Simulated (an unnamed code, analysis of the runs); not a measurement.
# A homologous series of junctions, from (GeH2)2 chain with isocyanide ends, between Au (111) faces with adatoms, part 4 of 6

How fast does the conductance fall as the molecule grows?

unnamed code; DFT PBE, plane waves, PAW; relaxation of a junction, electrodes held but for their tips (the session's first sound run).

So far, conductance (G₀): step 3 (transmission between the leads, 84 atoms, molecule oligogermane 2, isocyanide …) 0.00162; step 6 (transmission between the leads, 87 atoms, molecule oligogermane 3, isocyanide …) 4.6e-4.

### Step 8. Relaxing the junction, 90 atoms, molecule oligogermane 4, isocyanide ends, units 4

This step: DFT PBE, plane waves, PAW; relaxation of a junction, electrodes held but for their tips (unnamed code).

System of this step: (GeH2)4 chain with isocyanide ends, between Au (111) faces with adatoms. The cell holds 90 atoms: 74 Au, 2 C, 2 N, 4 Ge and 8 H. Cell: a = 8.825 Å, b = 8.825 Å, c = 35.988 Å, α = 90.0°, β = 90.0°, γ = 60.0°. Electrodes: Au (111) 3x3 face with an adatom; the apex atoms were set 14.709 Å apart; the free molecule is [C-]#[N+][GeH2][GeH2][GeH2][GeH2][N+]#[C-]. Regions: lower lead, 37 atoms (37 Au); bridge, 16 atoms (2 C, 2 N, 4 Ge and 8 H); upper lead, 37 atoms (37 Au). The structure is stacked along c, and the current runs across the ab planes.

The bridge and the electrodes' tips relax, while 72 atoms stay at the lead's spacing, so that the ends still repeat as a lead.

input.yaml reads:

```yaml
crystal:
  lattice:
    - [8.8246926292, 0.0, 0.0]
    - [4.4123463146, 7.6424079975, 0.0]
    - [0.0, 0.0, 35.9884555536]
  atoms:
    - { symbol: Au, position: [0.722222222, 0.722222222, 0.0] }
    - { symbol: Au, position: [0.722222222, 0.055555556, 0.0] }
    - { symbol: Au, position: [0.722222222, 0.388888889, 0.0] }
    - { symbol: Au, position: [0.055555556, 0.722222222, 0.0] }
    - { symbol: Au, position: [0.055555556, 0.055555556, 0.0] }
    - { symbol: Au, position: [0.055555556, 0.388888889, 0.0] }
    - { symbol: Au, position: [0.388888889, 0.722222222, 0.0] }
    - { symbol: Au, position: [0.388888889, 0.055555556, 0.0] }
    - { symbol: Au, position: [0.388888889, 0.388888889, 0.0] }
    - { symbol: Au, position: [0.833333333, 0.833333333, 0.066737432] }
    - { symbol: Au, position: [0.833333333, 0.166666667, 0.066737432] }
    - { symbol: Au, position: [0.833333333, 0.5, 0.066737432] }
    - { symbol: Au, position: [0.166666667, 0.833333333, 0.066737432] }
    - { symbol: Au, position: [0.166666667, 0.166666667, 0.066737432] }
    - { symbol: Au, position: [0.166666667, 0.5, 0.066737432] }
    - { symbol: Au, position: [0.5, 0.833333333, 0.066737432] }
    - { symbol: Au, position: [0.5, 0.166666667, 0.066737432] }
    - { symbol: Au, position: [0.5, 0.5, 0.066737432] }
    - { symbol: Au, position: [0.944444444, 0.944444444, 0.133474865] }
    - { symbol: Au, position: [0.944444444, 0.277777778, 0.133474865] }
    - { symbol: Au, position: [0.944444444, 0.611111111, 0.133474865] }
    - { symbol: Au, position: [0.277777778, 0.944444444, 0.133474865] }
    - { symbol: Au, position: [0.277777778, 0.277777778, 0.133474865] }
    - { symbol: Au, position: [0.277777778, 0.611111111, 0.133474865] }
    - { symbol: Au, position: [0.611111111, 0.944444444, 0.133474865] }
    - { symbol: Au, position: [0.611111111, 0.277777778, 0.133474865] }
    - { symbol: Au, position: [0.611111111, 0.611111111, 0.133474865] }
    - { symbol: Au, position: [0.055555556, 0.055555556, 0.200212297] }
    - { symbol: Au, position: [0.055555556, 0.388888889, 0.200212297] }
    - { symbol: Au, position: [0.055555556, 0.722222222, 0.200212297] }
    - { symbol: Au, position: [0.388888889, 0.055555556, 0.200212297] }
    - { symbol: Au, position: [0.388888889, 0.388888889, 0.200212297] }
    - { symbol: Au, position: [0.388888889, 0.722222222, 0.200212297] }
    - { symbol: Au, position: [0.722222222, 0.055555556, 0.200212297] }
    - { symbol: Au, position: [0.722222222, 0.388888889, 0.200212297] }
    - { symbol: Au, position: [0.722222222, 0.722222222, 0.200212297] }
    - { symbol: Au, position: [0.5, 0.5, 0.262278109] }
    - { symbol: C, position: [0.429276598, 0.499999988, 0.316104897] }
    - { symbol: "N", position: [0.389069948, 0.499999981, 0.346705728] }
    - { symbol: Ge, position: [0.325933656, 0.499999856, 0.394877947] }
    - { symbol: Ge, position: [0.541938475, 0.499999875, 0.435033855] }
    - { symbol: Ge, position: [0.458062527, 0.499999481, 0.498228726] }
    - { symbol: Ge, position: [0.674067119, 0.49999977, 0.538384667] }
    - { symbol: "N", position: [0.610930467, 0.499999936, 0.586556869] }
    - { symbol: C, position: [0.570723666, 0.499999959, 0.617157689] }
    - { symbol: H, position: [0.312354401, 0.33426651, 0.402408209] }
    - { symbol: H, position: [0.146620949, 0.665733111, 0.402408236] }
    - { symbol: H, position: [0.555654367, 0.665765971, 0.42765812] }
    - { symbol: H, position: [0.721420601, 0.334233966, 0.42765806] }
    - { symbol: H, position: [0.278580337, 0.665765319, 0.505604509] }
    - { symbol: H, position: [0.444346806, 0.334233291, 0.505604482] }
    - { symbol: H, position: [0.687646246, 0.665733202, 0.530854387] }
    - { symbol: H, position: [0.853379762, 0.334266318, 0.530854458] }
    - { symbol: Au, position: [0.5, 0.5, 0.670984458] }
    - { symbol: Au, position: [0.277777778, 0.277777778, 0.73305027] }
    - { symbol: Au, position: [0.277777778, 0.611111111, 0.73305027] }
    - { symbol: Au, position: [0.277777778, 0.944444444, 0.73305027] }
    - { symbol: Au, position: [0.611111111, 0.277777778, 0.73305027] }
    - { symbol: Au, position: [0.611111111, 0.611111111, 0.73305027] }
    - { symbol: Au, position: [0.611111111, 0.944444444, 0.73305027] }
    - { symbol: Au, position: [0.944444444, 0.277777778, 0.73305027] }
    - { symbol: Au, position: [0.944444444, 0.611111111, 0.73305027] }
    - { symbol: Au, position: [0.944444444, 0.944444444, 0.73305027] }
    - { symbol: Au, position: [0.388888889, 0.388888889, 0.799787703] }
    - { symbol: Au, position: [0.388888889, 0.722222222, 0.799787703] }
    - { symbol: Au, position: [0.388888889, 0.055555556, 0.799787703] }
    - { symbol: Au, position: [0.722222222, 0.388888889, 0.799787703] }
    - { symbol: Au, position: [0.722222222, 0.722222222, 0.799787703] }
    - { symbol: Au, position: [0.722222222, 0.055555556, 0.799787703] }
    - { symbol: Au, position: [0.055555556, 0.388888889, 0.799787703] }
    - { symbol: Au, position: [0.055555556, 0.722222222, 0.799787703] }
    - { symbol: Au, position: [0.055555556, 0.055555556, 0.799787703] }
    - { symbol: Au, position: [0.5, 0.5, 0.866525135] }
    - { symbol: Au, position: [0.5, 0.833333333, 0.866525135] }
    - { symbol: Au, position: [0.5, 0.166666667, 0.866525135] }
    - { symbol: Au, position: [0.833333333, 0.5, 0.866525135] }
    - { symbol: Au, position: [0.833333333, 0.833333333, 0.866525135] }
    - { symbol: Au, position: [0.833333333, 0.166666667, 0.866525135] }
    - { symbol: Au, position: [0.166666667, 0.5, 0.866525135] }
    - { symbol: Au, position: [0.166666667, 0.833333333, 0.866525135] }
    - { symbol: Au, position: [0.166666667, 0.166666667, 0.866525135] }
    - { symbol: Au, position: [0.611111111, 0.611111111, 0.933262568] }
    - { symbol: Au, position: [0.611111111, 0.944444444, 0.933262568] }
    - { symbol: Au, position: [0.611111111, 0.277777778, 0.933262568] }
    - { symbol: Au, position: [0.944444444, 0.611111111, 0.933262568] }
    - { symbol: Au, position: [0.944444444, 0.944444444, 0.933262568] }
    - { symbol: Au, position: [0.944444444, 0.277777778, 0.933262568] }
    - { symbol: Au, position: [0.277777778, 0.611111111, 0.933262568] }
    - { symbol: Au, position: [0.277777778, 0.944444444, 0.933262568] }
    - { symbol: Au, position: [0.277777778, 0.277777778, 0.933262568] }
kpoints:
  mp_grid: { grid: [2, 2, 1] }
scf:
  occupations: { method: fermi_dirac, width: 0.1 }
hamiltonian:
  xc: pbe
relax:
  constraints:
    - { sites: [0, 1, 2, 3, 4, 5, 6, 7, 8, 9, 10, 11, 12, 13, 14, 15, 16, 17, 18, 19, 20, 21, 22, 23, 24, 25, 26, 27, 28, 29, 30, 31, 32, 33, 34, 35, 54, 55, 56, 57, 58, 59, 60, 61, 62, 63, 64, 65, 66, 67, 68, 69, 70, 71, 72, 73, 74, 75, 76, 77, 78, 79, 80, 81, 82, 83, 84, 85, 86, 87, 88, 89] }
  f_tol: 0.05
  max_steps: 35
```

On the command line:

```bash
$ dft run input.yaml --threads 16 --pin off --max-ram 61440MiB --backend cuda --events-out ev --progress --plain --runs-dir out --max-vram 78GiB
```

Numbers of over 12 decimals in the logs are rounded to 6 here.

What it wrote:

```text
[...]
SCF 1 converged in 11 iterations: F = -991614.571233 eV  dr2 = 2.96e-6
[...]
SCF 2 converged in 6 iterations: F = -991614.843626 eV  dr2 = 7.19e-6
[...]
SCF 3 converged in 5 iterations: F = -991614.907015 eV  dr2 = 1.07e-5
[...]
SCF 4 converged in 5 iterations: F = -991614.916657 eV  dr2 = 6.41e-6
[...]
SCF 5 converged in 5 iterations: F = -991614.923904 eV  dr2 = 7.30e-6
[...]
- { symbol: H, position: [0.718844, 0.336408, 0.426257] }
    - { symbol: H, position: [0.281156, 0.663592, 0.507006] }
    - { symbol: H, position: [0.444554, 0.336299, 0.506950] }
    - { symbol: H, position: [0.689665, 0.665483, 0.538936] }
    - { symbol: H, position: [0.855636, 0.333182, 0.538780] }
    - { symbol: Au, position: [0.494405, 0.502362, 0.672113] }
[...]
- { symbol: Au, position: [0.944444, 0.277778, 0.933263] }
    - { symbol: Au, position: [0.277778, 0.611111111, 0.933263] }
    - { symbol: Au, position: [0.277778, 0.944444, 0.933263] }
    - { symbol: Au, position: [0.277777778, 0.277778, 0.933263] }
[key lines of the parts left out:]
SCF converged after 4 iterations
```

It took 16 s on 1 × NVIDIA GB200 with 16 threads of Arm Neoverse V2, shared host; peak memory 2 GiB; 47 s of CPU time.

The steps of the relaxation:

```
step  energy less that of the first step (eV)  largest force component (eV/Å)
   1                                   0.0000                          3.3385
   2                                  -0.2724                          0.7256
   3                                  -0.3358                          0.3743
   4                                  -0.3454                          0.2004
   5                                  -0.3527                          0.0310
   6                                  -0.3527                          0.0305
```

The atoms that moved most (Å):

```
atom      dx      dy      dz  length
 H46  -0.017   0.002  -0.291   0.291
 H52   0.017  -0.002   0.291   0.291
 H47  -0.015   0.008  -0.285   0.286
 H53   0.015  -0.008   0.285   0.286
 C45  -0.215  -0.004   0.088   0.232
 C38   0.215   0.004  -0.088   0.232
 N44  -0.125  -0.007   0.093   0.156
 N39   0.125   0.007  -0.093   0.156
```

The largest force component on a free atom ends at 0.030 eV/Å, under the limit of 0.05. The apex atoms end 14.79 Å apart, and their nearest bridge atoms lie at 1.94 Å (Au–C) and 1.94 Å (Au–C).

### Step 9. Transmission, 90 atoms, molecule oligogermane 4, isocyanide ends, units 4

This step: DFT PBE, plane waves, PAW; transmission of a junction between electrodes (unnamed code).

The transmission is computed for this geometry in the same way.

input.yaml reads:

```yaml
crystal:
  lattice:
    - [8.8246926292, 0.0, 0.0]
    - [4.4123463146, 7.6424079975, 0.0]
    - [0.0, 0.0, 35.9884555536]
  atoms:
    - { symbol: Au, position: [0.722222222, 0.722222222, 3.1e-09] }
    - { symbol: Au, position: [0.722222222, 0.055555556, 3.1e-09] }
    - { symbol: Au, position: [0.722222222, 0.388888889, 3.1e-09] }
    - { symbol: Au, position: [0.055555556, 0.722222222, 3.1e-09] }
    - { symbol: Au, position: [0.055555556, 0.055555556, 3.1e-09] }
    - { symbol: Au, position: [0.055555556, 0.388888889, 3.1e-09] }
    - { symbol: Au, position: [0.388888889, 0.722222222, 3.1e-09] }
    - { symbol: Au, position: [0.388888889, 0.055555556, 3.1e-09] }
    - { symbol: Au, position: [0.388888889, 0.388888889, 3.1e-09] }
    - { symbol: Au, position: [0.833333333, 0.833333333, 0.0667374356] }
    - { symbol: Au, position: [0.833333333, 0.166666667, 0.0667374356] }
    - { symbol: Au, position: [0.833333333, 0.5, 0.0667374356] }
    - { symbol: Au, position: [0.166666667, 0.833333333, 0.0667374356] }
    - { symbol: Au, position: [0.166666667, 0.166666667, 0.0667374356] }
    - { symbol: Au, position: [0.166666667, 0.5, 0.0667374356] }
    - { symbol: Au, position: [0.5, 0.833333333, 0.0667374356] }
    - { symbol: Au, position: [0.5, 0.166666667, 0.0667374356] }
    - { symbol: Au, position: [0.5, 0.5, 0.0667374356] }
    - { symbol: Au, position: [0.944444444, 0.944444444, 0.1334748681] }
    - { symbol: Au, position: [0.944444444, 0.277777778, 0.1334748681] }
    - { symbol: Au, position: [0.944444444, 0.611111111, 0.1334748681] }
    - { symbol: Au, position: [0.277777778, 0.944444444, 0.1334748681] }
    - { symbol: Au, position: [0.277777778, 0.277777778, 0.1334748681] }
    - { symbol: Au, position: [0.277777778, 0.611111111, 0.1334748681] }
    - { symbol: Au, position: [0.611111111, 0.944444444, 0.1334748681] }
    - { symbol: Au, position: [0.611111111, 0.277777778, 0.1334748681] }
    - { symbol: Au, position: [0.611111111, 0.611111111, 0.1334748681] }
    - { symbol: Au, position: [0.055555556, 0.055555556, 0.2002123006] }
    - { symbol: Au, position: [0.055555556, 0.388888889, 0.2002123006] }
    - { symbol: Au, position: [0.055555556, 0.722222222, 0.2002123006] }
    - { symbol: Au, position: [0.388888889, 0.055555556, 0.2002123006] }
    - { symbol: Au, position: [0.388888889, 0.388888889, 0.2002123006] }
    - { symbol: Au, position: [0.388888889, 0.722222222, 0.2002123006] }
    - { symbol: Au, position: [0.722222222, 0.055555556, 0.2002123006] }
    - { symbol: Au, position: [0.722222222, 0.388888889, 0.2002123006] }
    - { symbol: Au, position: [0.722222222, 0.722222222, 0.2002123006] }
    - { symbol: Au, position: [0.5055954266, 0.4976380096, 0.2611490854] }
    - { symbol: C, position: [0.4533309685, 0.5005107959, 0.3136677657] }
    - { symbol: "N", position: [0.4027723501, 0.5009274682, 0.3441155185] }
    - { symbol: Ge, position: [0.3250447198, 0.500613283, 0.3921101467] }
    - { symbol: Ge, position: [0.5406348249, 0.5001222247, 0.4343023179] }
    - { symbol: Ge, position: [0.4593651751, 0.4998777753, 0.4989602562] }
    - { symbol: Ge, position: [0.6749552802, 0.499386717, 0.5411524275] }
    - { symbol: "N", position: [0.5972276499, 0.4990725318, 0.5891470557] }
    - { symbol: C, position: [0.5466690315, 0.4994892041, 0.6195948084] }
    - { symbol: H, position: [0.3103351946, 0.3345165324, 0.3943269305] }
    - { symbol: H, position: [0.1443642382, 0.6668176411, 0.3944824139] }
    - { symbol: H, position: [0.5554462148, 0.6637012613, 0.4263129939] }
    - { symbol: H, position: [0.7188437818, 0.3364078588, 0.4262568216] }
    - { symbol: H, position: [0.2811562182, 0.6635921412, 0.5070057525] }
    - { symbol: H, position: [0.4445537852, 0.3362987387, 0.5069495802] }
    - { symbol: H, position: [0.6896648054, 0.6654834676, 0.5389356436] }
    - { symbol: H, position: [0.8556357618, 0.3331823589, 0.5387801602] }
    - { symbol: Au, position: [0.4944045734, 0.5023619904, 0.6721134887] }
    - { symbol: Au, position: [0.277777778, 0.277777778, 0.7330502736] }
    - { symbol: Au, position: [0.277777778, 0.611111111, 0.7330502736] }
    - { symbol: Au, position: [0.277777778, 0.944444444, 0.7330502736] }
    - { symbol: Au, position: [0.611111111, 0.277777778, 0.7330502736] }
    - { symbol: Au, position: [0.611111111, 0.611111111, 0.7330502736] }
    - { symbol: Au, position: [0.611111111, 0.944444444, 0.7330502736] }
    - { symbol: Au, position: [0.944444444, 0.277777778, 0.7330502736] }
    - { symbol: Au, position: [0.944444444, 0.611111111, 0.7330502736] }
    - { symbol: Au, position: [0.944444444, 0.944444444, 0.7330502736] }
    - { symbol: Au, position: [0.388888889, 0.388888889, 0.7997877061] }
    - { symbol: Au, position: [0.388888889, 0.722222222, 0.7997877061] }
    - { symbol: Au, position: [0.388888889, 0.055555556, 0.7997877061] }
    - { symbol: Au, position: [0.722222222, 0.388888889, 0.7997877061] }
    - { symbol: Au, position: [0.722222222, 0.722222222, 0.7997877061] }
    - { symbol: Au, position: [0.722222222, 0.055555556, 0.7997877061] }
    - { symbol: Au, position: [0.055555556, 0.388888889, 0.7997877061] }
    - { symbol: Au, position: [0.055555556, 0.722222222, 0.7997877061] }
    - { symbol: Au, position: [0.055555556, 0.055555556, 0.7997877061] }
    - { symbol: Au, position: [0.5, 0.5, 0.8665251386] }
    - { symbol: Au, position: [0.5, 0.833333333, 0.8665251386] }
    - { symbol: Au, position: [0.5, 0.166666667, 0.8665251386] }
    - { symbol: Au, position: [0.833333333, 0.5, 0.8665251386] }
    - { symbol: Au, position: [0.833333333, 0.833333333, 0.8665251386] }
    - { symbol: Au, position: [0.833333333, 0.166666667, 0.8665251386] }
    - { symbol: Au, position: [0.166666667, 0.5, 0.8665251386] }
    - { symbol: Au, position: [0.166666667, 0.833333333, 0.8665251386] }
    - { symbol: Au, position: [0.166666667, 0.166666667, 0.8665251386] }
    - { symbol: Au, position: [0.611111111, 0.611111111, 0.9332625711] }
    - { symbol: Au, position: [0.611111111, 0.944444444, 0.9332625711] }
    - { symbol: Au, position: [0.611111111, 0.277777778, 0.9332625711] }
    - { symbol: Au, position: [0.944444444, 0.611111111, 0.9332625711] }
    - { symbol: Au, position: [0.944444444, 0.944444444, 0.9332625711] }
    - { symbol: Au, position: [0.944444444, 0.277777778, 0.9332625711] }
    - { symbol: Au, position: [0.277777778, 0.611111111, 0.9332625711] }
    - { symbol: Au, position: [0.277777778, 0.944444444, 0.9332625711] }
    - { symbol: Au, position: [0.277777778, 0.277777778, 0.9332625711] }
kpoints:
  mp_grid: { grid: [4, 4, 1] }
scf:
  occupations: { method: fermi_dirac, width: 0.1 }
hamiltonian:
  xc: pbe
output:
  transmission: { leads: [[81, 0]], e_range: [-0.7, 0.7], de: 0.035, kmesh: [4, 4] }
  dos: { projected: true, e_range: [-5, 4] }
  write_potential: true
  write_density: true
  volumetric_format: npy
```

What it wrote:

```text
[...]
Crystal: 90 atoms, lattice volume = 2427.130 Å³
Basis set: ecut = 420 eV, 47371 PW (Γ)
Bands: 893, of which v1, the nominal top of the filled ones, is band 744 counted from 1 (743 counted from 0)
Symmetry: 2 space group operations
[...]
k-points: 10 of 16
[...]
transmission: 115 of 540 steps passed
transmission: 165 of 540 steps passed
[...]
SCF converged after 12 iterations
[...]
--- Transmission ---
  basis      : 595 plane waves across, 54 finite elements along
  points     : 10, standing for a mesh of 4 x 4
[...]
filled         : 1.0 meV under the level at which it is neutral
    channels       : 7.687500e0 a spin
[...]
junction   : crystal 0 to crystal 0, -0.50 to 33.08 Å
    transmission   : 1.803496e-3 a spin
[...]
resistance     : 4.6060e0 Ω µm² beyond half of each lead's own
```

The job ended after 9 min (1 × NVIDIA GB200 with 16 threads; peak memory 19 GiB).

The conductance is 0.00189 G₀. The conductance is 4.1 times that of the last run that gave one. The lead's Hamiltonian steps by 22.2 meV, which the program lets pass, though it counts in the error estimate. The largest term of the program's error estimate is 35 %, from the k-mesh.

### Step 10. Conductance and thermopower from T(E), 90 atoms

This step: Landauer integrals over the computed T(E), interpolated linearly between its energies (analysis of the runs above).

T(E) held rigid; rough near sharp steps of T(E). Conductance at 300 K against shift of the leads' level:

```
shift of the leads' level (eV)  conductance at 300 K (G₀)
                        -0.350                     5.2e-4
                        -0.300                     5.3e-4
                        -0.250                     6.1e-4
                        -0.200                     7.3e-4
                        -0.150                     9.0e-4
                        -0.100                    0.00113
                        -0.050                    0.00145
                         0.000                    0.00189
                         0.050                    0.00255
                         0.100                    0.00358
                         0.150                    0.00538
                         0.200                    0.00894
                         0.250                     0.0148
                         0.300                     0.0220
                         0.350                     0.0408
```

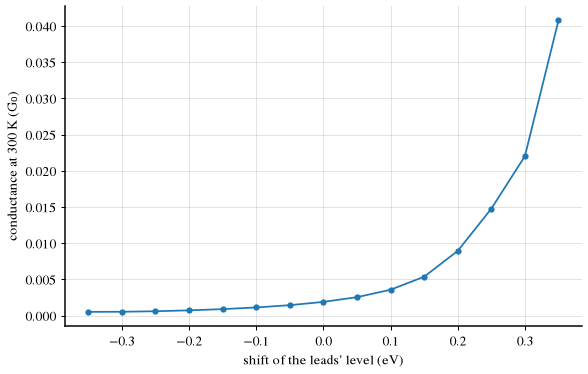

Conductance at 300 K against shift of the leads' level.

The thermopower is -42.9 μV/K. The Lorenz ratio is 1.10, where the Wiedemann-Franz law gives 1. These values rest on a semilocal level alignment and on the mesh across the current. Moving the level by up to 0.1 eV either way gives -58 to -36 μV/K.

(Continued in part 5 of 6.)

[Logs are printed without paths, hosts, clocks, repeated set-up lines and the standing remarks that a program may print on its own settings, such as how far it seeks lower states.]

[Hosts, paths, dates, database ids (printed as entryN), source tags and the programs' standing remarks are cut or masked in the printed files.]
